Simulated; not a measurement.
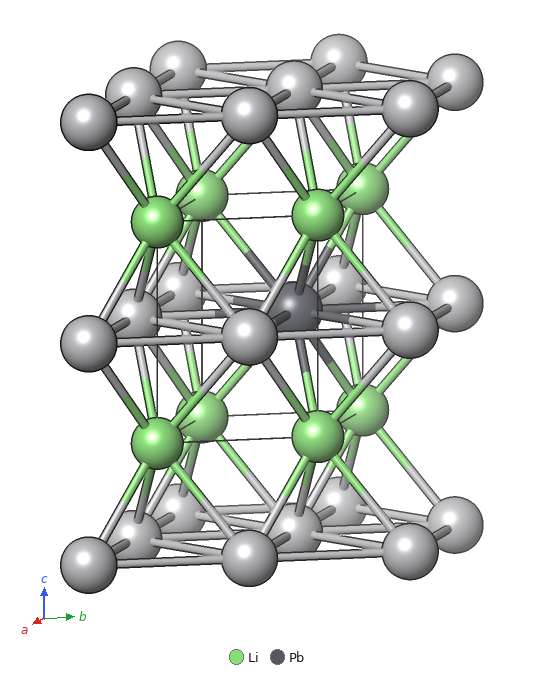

We look at a ball-and-stick model of the crystal slightly off an axis. The lines enclose the conventional unit cell; boundary atoms appear with their images. Bonds that leave the box are completed with the atoms at their other ends, in fainter colours.

LiPb, space group P-6m2 (No. 187), a = 3.449 Å, b = 3.449 Å, c = 4.670 Å, α = 90.00°, β = 90.00°, γ = 120.00°. Origin of the cell: a structure type filled with these elements by a generator (whether the compound takes this form wasn't checked). Earlier steps of the study may have refined or changed the cell and positions. It was run through an electronic-structure code as a DFT input.

This one geometry was computed with an electronic-structure code (DFT, plane waves, PAW) at three levels of theory: PBE, r2SCAN and PBEsol.

Question: Which level gives the highest pressure at this volume, and what does that say about its equilibrium volume?

Answer: Highest: PBE (0.0 GPa), which points to the largest equilibrium volume. Lowest, with the smallest volume: PBEsol (-1.6 GPa). Levels within 0.5 GPa of each other can't be told apart.

Question: How does the band gap change with the level of theory?

Answer: All levels give a metal.

Question: Collect the results in a table.

Answer:
| level | cutoff (eV) | k-mesh of the run's cell | gap (eV) | pressure (GPa) |
| --- | --- | --- | --- | --- |
| PBE | 420 | 18×18×12 | metal | 0.0 |
| r2SCAN | 500 | 18×18×12 | metal | -0.7 |
| PBEsol | 420 | 18×18×12 | metal | -1.6 |

Gaps are taken on the k-mesh or band path of each run.

Wall time of the runs with 2 atoms in the input: PBE single point, 55 s; PBEsol single point, 57 s; r2SCAN single point, 1.9 min. They ran on one thread of Arm Neoverse V1. Launch command: `dft run input.yaml --threads 1 --pin off --max-ram 2048MiB --backend cpu --events-out ev --progress --plain --runs-dir out`. Each time covers all that its run computed. The hosts were shared with other jobs. The program was a development build.
